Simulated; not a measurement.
## Density-of-states calculation, with input and output: Cu (part 2 of 2)

Cu (P-1, 10 atoms in the cell); DFT PBE, scalar-relativistic, plane waves, PAW, no spin polarisation; cutoff 420 eV, 8×6×7 k-mesh, Gaussian smearing of 0.1 eV. The structure was made by a generator; it need not be a known phase. It belongs to a series of runs on one base structure; here: atoms packed at random at 1.16 times the crystal's volume, relaxed.

Geometry of the input (Å; fractional positions):
```
4.3308  -0.5818  -0.6403
-0.5681  5.6117  0.6158
-0.6632  0.5997  5.1396
Cu 0.2929  0.7850  0.4571
Cu 0.8929  0.9850  0.5571
Cu 0.6929  0.5850  0.8571
Cu 0.2929  0.7850  0.9571
Cu 0.8929  0.9850  0.0571
Cu 0.6929  0.5851  0.3571
Cu 0.0929  0.3850  0.7571
Cu 0.4929  0.1850  0.6571
Cu 0.0929  0.3850  0.2571
Cu 0.4929  0.1850  0.1571
```

**Output, continued**
```
  k-point 1: bands = ["-96.0604", "-96.0500", "-96.0486", "-96.0476", "-96.0468", "-96.0464", "-96.0455", "-96.0454", "-96.0453", "-96.0438", "-53.4724", "-53.4701", "-53.4667", "-53.4614", "-53.4540", "-53.4523", "-53.4512", "-53.4509", "-53.4469", "-53.4372", "-53.4249", "-53.4193", "-53.4193", "-53.4159", "-53.4126", "-53.4107", "-53.4102", "-53.4068", "-53.4001", "-53.4001", "-53.3998", "-53.3994", "-53.3987", "-53.3987", "-53.3985", "-53.3951", "-53.3931", "-53.3787", "-53.3772", "-53.3762", "7.3085", "11.0917", "11.3669", "11.6341", "11.7240", "12.0748", "12.1648", "12.1843", "12.2186", "12.3069", "12.4508", "12.7047", "12.7320", "12.8596", "12.9045", "12.9988", "12.9989", "13.0147", "13.1164", "13.1919", "13.3430", "13.3833", "13.4063", "13.4442", "13.4584", "13.4663", "13.4721", "13.5534", "13.5535", "13.6268", "13.8646", "13.8725", "13.9004", "13.9402", "13.9434", "14.1260", "14.1462", "14.2275", "14.2484", "14.4056", "14.6023", "14.6976", "14.7490", "14.7596", "14.7603", "14.7815", "14.7960", "14.8344", "14.8384", "14.8686", "15.0673", "15.2893", "15.4580", "15.7488", "17.5096", "17.6935", "17.8281", "17.9293", "18.2826", "19.9815", "20.9342", "21.0629", "21.3402"]
  k-point 2: bands = ["-96.0591", "-96.0523", "-96.0487", "-96.0471", "-96.0469", "-96.0461", "-96.0453", "-96.0452", "-96.0450", "-96.0441", "-53.4687", "-53.4681", "-53.4636", "-53.4616", "-53.4528", "-53.4513", "-53.4494", "-53.4474", "-53.4441", "-53.4331", "-53.4235", "-53.4225", "-53.4211", "-53.4195", "-53.4180", "-53.4176", "-53.4120", "-53.4094", "-53.4010", "-53.4008", "-53.3999", "-53.3992", "-53.3991", "-53.3948", "-53.3938", "-53.3913", "-53.3891", "-53.3869", "-53.3797", "-53.3787", "7.7039", "10.1643", "11.4596", "11.8537", "11.9350", "12.1631", "12.2517", "12.2769", "12.2963", "12.3178", "12.4995", "12.6977", "12.7100", "12.8563", "12.8938", "12.9118", "12.9829", "12.9839", "13.0810", "13.1100", "13.2847", "13.3090", "13.3312", "13.3344", "13.3440", "13.3987", "13.4434", "13.5263", "13.6192", "13.6852", "13.8567", "13.9724", "13.9955", "14.0236", "14.0840", "14.0848", "14.1983", "14.2684", "14.3454", "14.3730", "14.3926", "14.4204", "14.4509", "14.5801", "14.5836", "14.7218", "14.7327", "14.8061", "14.8482", "14.8487", "14.8541", "15.0179", "15.6928", "16.2859", "16.9014", "17.8194", "17.9339", "18.5869", "18.7760", "20.0310", "20.6303", "20.8808", "21.8469"]
  k-point 169: bands = ["-96.0527", "-96.0519", "-96.0490", "-96.0485", "-96.0479", "-96.0479", "-96.0472", "-96.0467", "-96.0443", "-96.0436", "-53.4620", "-53.4591", "-53.4578", "-53.4542", "-53.4533", "-53.4528", "-53.4514", "-53.4495", "-53.4395", "-53.4325", "-53.4299", "-53.4287", "-53.4237", "-53.4147", "-53.4128", "-53.4120", "-53.4107", "-53.4090", "-53.4090", "-53.4026", "-53.4016", "-53.3977", "-53.3977", "-53.3969", "-53.3964", "-53.3949", "-53.3931", "-53.3900", "-53.3840", "-53.3812", "9.8708", "10.2512", "11.3307", "11.5440", "11.5963", "11.7311", "11.7524", "12.0903", "12.1426", "12.3730", "12.4153", "12.4451", "12.5670", "12.6498", "12.7568", "12.8936", "13.0147", "13.0364", "13.0717", "13.0762", "13.1468", "13.2578", "13.3231", "13.3478", "13.4942", "13.5473", "13.5711", "13.5856", "13.8380", "13.9057", "13.9129", "13.9504", "13.9856", "14.0217", "14.0620", "14.1599", "14.2765", "14.2765", "14.2985", "14.3037", "14.3975", "14.4098", "14.5154", "14.5363", "14.5791", "14.6912", "14.8027", "14.8461", "14.8707", "14.8790", "14.8887", "14.9388", "15.4545", "15.7058", "15.8591", "15.9963", "16.0832", "16.6496", "19.7175", "20.1111", "21.2472", "23.0586", "25.0428"]
--- Löwdin populations: 10 sites ---
  site symbol       q [e]
     0     Cu     18.8381
     1     Cu     18.8381
     2     Cu     18.8381
     3     Cu     18.8381
     4     Cu     18.8381
     5     Cu     18.8381
     6     Cu     18.8381
     7     Cu     18.8381
     8     Cu     18.8381
     9     Cu     18.8381
  spilling = 0.008520 (of n_electrons = 190.000000)
```

**File populations.tsv**
```
# site	symbol	l	j	q
# orbitals = lowdin
# n_electrons = 190.000000
# spilling = 0.008520
0	Cu	0_3S	-	1.996349
0	Cu	0_4S	-	1.045877
0	Cu	1_3P	-	5.999182
0	Cu	2_3D	-	9.796719
1	Cu	0_3S	-	1.996349
1	Cu	0_4S	-	1.045878
1	Cu	1_3P	-	5.999182
1	Cu	2_3D	-	9.796719
2	Cu	0_3S	-	1.996349
2	Cu	0_4S	-	1.045878
2	Cu	1_3P	-	5.999182
2	Cu	2_3D	-	9.796719
3	Cu	0_3S	-	1.996349
3	Cu	0_4S	-	1.045877
3	Cu	1_3P	-	5.999182
3	Cu	2_3D	-	9.796719
4	Cu	0_3S	-	1.996350
4	Cu	0_4S	-	1.045874
4	Cu	1_3P	-	5.999182
4	Cu	2_3D	-	9.796721
5	Cu	0_3S	-	1.996350
5	Cu	0_4S	-	1.045874
5	Cu	1_3P	-	5.999182
5	Cu	2_3D	-	9.796721
6	Cu	0_3S	-	1.996349
6	Cu	0_4S	-	1.045881
6	Cu	1_3P	-	5.999182
6	Cu	2_3D	-	9.796719
7	Cu	0_3S	-	1.996349
7	Cu	0_4S	-	1.045881
7	Cu	1_3P	-	5.999182
7	Cu	2_3D	-	9.796719
8	Cu	0_3S	-	1.996350
8	Cu	0_4S	-	1.045875
8	Cu	1_3P	-	5.999182
8	Cu	2_3D	-	9.796721
9	Cu	0_3S	-	1.996350
9	Cu	0_4S	-	1.045875
9	Cu	1_3P	-	5.999182
9	Cu	2_3D	-	9.796721
```

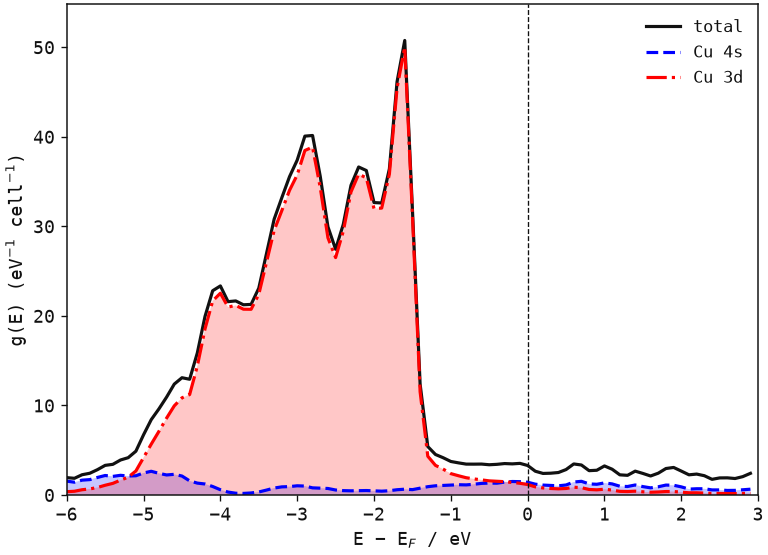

Fig. 1: Density of states (projected on Löwdin-orthogonalised atomic shells), with energies from the Fermi level. There are states at the Fermi level: a metal at this level of theory.

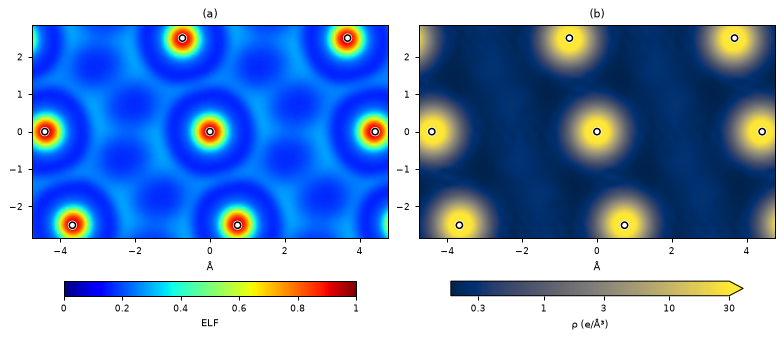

Fig. 2: (a) electron localisation function; (b) valence pseudo-density on the (010) plane of the calculation cell. Circles mark the nuclei in the plane (Cu). The section cuts through Cu sites. Cu–Cu (2.61 Å): ρ at the midpoint is about 0.29 e/Å³, with its minimum of 0.23 e/Å³ about 1.2 Å from Cu; the ELF is about 0.20 at the midpoint; no shared electron pair. Away from the nuclei the density in this plane falls to 0.18 e/Å³ at its lowest. The strong features right at Cu lie inside the PAW spheres (semicore, d or f shells) and say nothing about bonding. The fields are those of the smooth PAW valence density.

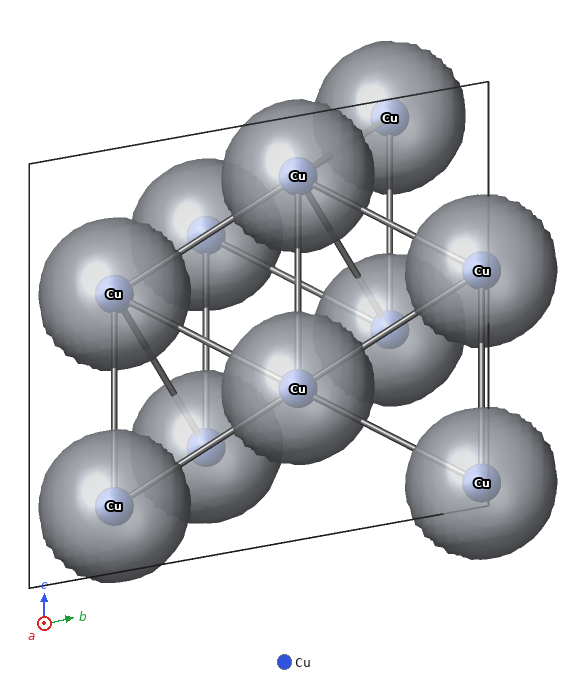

Fig. 3: Isosurface of the valence electron density at 0.6 e/Å³ (grey), seen along the a axis. Sticks mark near contacts. The outline is the calculation cell. At this value the density breaks into separate islands; it holds about 85 % of the electrons treated as valence (semicore included). It is pinched off along the Cu–Cu (2.54 Å) and Cu–Cu (2.61 Å) contacts. On the grid the lowest density along these lines, outside the cores, is 0.27 e/Å³ (Cu–Cu, 2.54 Å) and 0.24 e/Å³ (Cu–Cu, 2.61 Å).

**Summary**

- outcome: converged
- space group (tolerance 0.01 Å): P-1 (2)
- electrons treated: 190
- free energy: −66251.7355 eV
- Fermi energy: 16.475 eV
- gap on the k-point mesh: none (metallic)
- pressure: −0.11 GPa
- largest force (length of the vector): under 0.001 eV/Å
- wall time: 2.6 min (CPU time 5.1 min)
- peak memory: 1.6 GiB

**Notes**

Notes on the run: the structure was made exactly symmetric.

Hardware: 2 threads of Intel Xeon at 2.5 GHz (Skylake/Cascade Lake). The host was shared with other jobs. The program was a development build.
